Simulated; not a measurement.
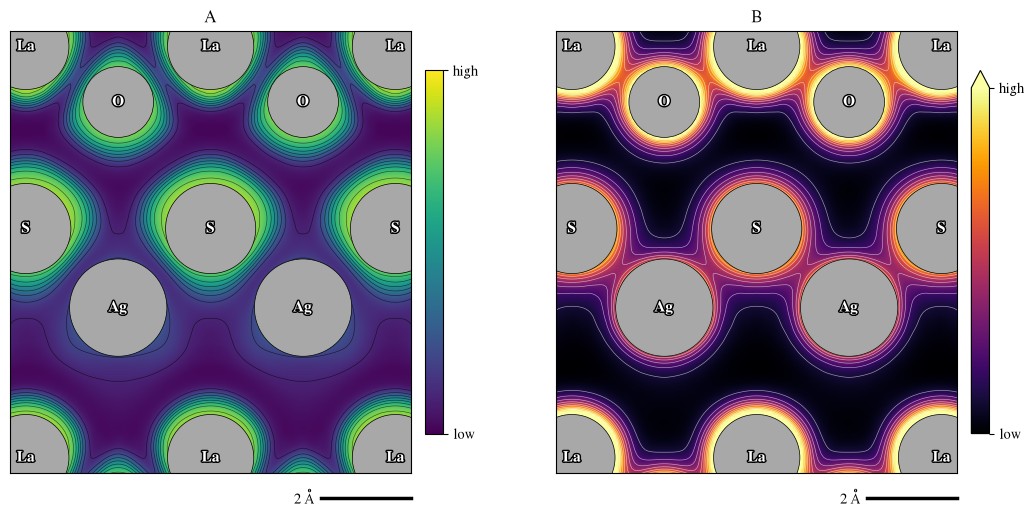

LaAgSO: 2 fields on the (100) plane of the conventional cell, with unlabelled colour scales. Grey discs cover the atomic cores.

Space group P4/nmm; a generated structure, not necessarily the stable one.

Computed with an electronic-structure code, DFT PBE, scalar-relativistic, plane waves, PAW.

**Match the panels to the quantities (electron localisation function and valence pseudo-density).**

Panel A: electron localisation function. Panel B: valence pseudo-density. From the grid: La–O (2.39 Å): ρ at the midpoint is about 0.49 e/Å³; the ELF is about 0.25 at the midpoint (a largely ionic contact). Ag–S (2.69 Å): ρ is about 0.3 e/Å³ halfway; the ELF peaks at about 0.85 in the valence shell of S, 0.8 Å from its nucleus, and drops to about 0.15 between the two atoms.

Timing: the PBE cell relaxation behind this (8 atoms in its input) took 16 s of wall time on 8 threads of Arm Neoverse V1, with a peak memory of 0.83 GiB. The host was shared with other jobs. The program was a development build.
